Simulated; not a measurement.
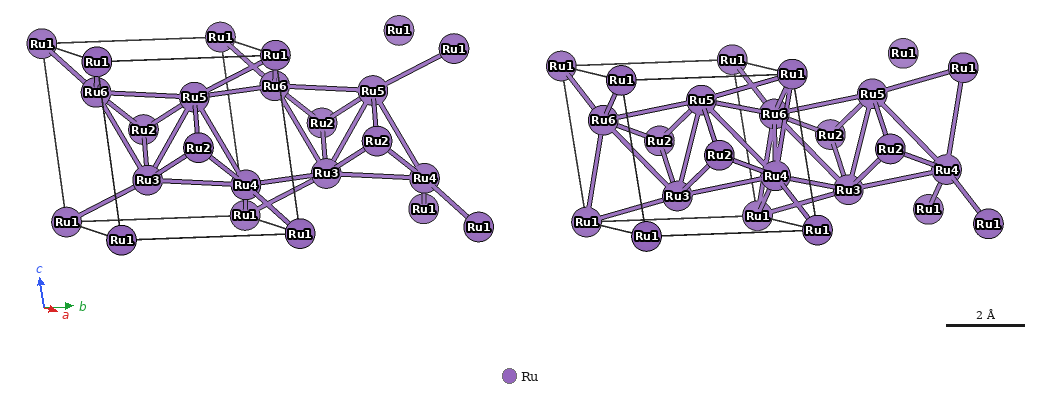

Two geometries of a crystal of Ru (built on the Hg_14 type) (coarse preliminary run), drawn at one scale. One is the start of a relaxation, the other its converged end. Style: ball-and-stick. Shown: the cell of the calculation, repeated 1 × 2 × 1 with one cell outlined, slightly off an axis.

Level of theory: DFT PBE, scalar-relativistic, plane waves, PAW. Set-up: plane-wave cutoff 420 eV; k-point mesh 4 × 4 × 4; occupations gaussian; smearing width 0.1 eV; no spin polarisation; cell and atoms relaxed; force threshold 0.04 eV/Å; at most 70 steps.

Question: Which geometry has the lower energy?

Answer: The right one is the relaxed one. Case: Hg type (P2_1/c, No. 14). The largest moves relative to the cell, 0.47 Å, are those of Ru3, Ru4, Ru5 and Ru6. Ru6 goes along [−2 −3 −3]. The drawn cell changes as follows: a 4.446 → 4.852 Å (+9.1 %), b 4.833 → 4.627 Å (−4.3 %), c 4.828 → 4.324 Å (−10.4 %), β 114.4° → 116.5°; the volume changes by −8.0 %. Some distances before and after: Ru1–Ru4 3.450 → 2.704 Å, Ru3–Ru5 3.199 → 2.538 Å, Ru1–Ru4 (another image) 2.426 → 2.771 Å, Ru3–Ru6 2.638 → 2.730 Å. New near contacts form: Ru1–Ru4 (3.45 → 2.70 Å), Ru1–Ru6 (3.45 → 2.70 Å), Ru2–Ru3 (3.45 → 2.70 Å), Ru2–Ru5 (3.45 → 2.70 Å). Among the angles between lasting bonds that change: Ru3–Ru2–Ru4 61.7° → 58.0°, Ru3–Ru2–Ru6 118.3° → 122.0°, Ru3–Ru2–Ru5 58.2° → 55.2°. The space group (tolerance 0.01 Å) goes from P2_1/c (No. 14) to Cmce (No. 64). The energy falls by 3.861 eV per cell of the calculation in 7 accepted moves (9 points after the start). The largest force component goes from 1.3 to 0.0026 eV/Å. The pressure goes from 9.61 to 0.02 GPa. At 2 points the geometry stayed and the basis and grid were re-selected for the new cell (energy shift of 1.4 meV per cell of the calculation at most each time).

Time and hardware: the PBE cell relaxation behind this (6 atoms in its input) took 88 s on one thread (processor not recorded). The program was a development build.
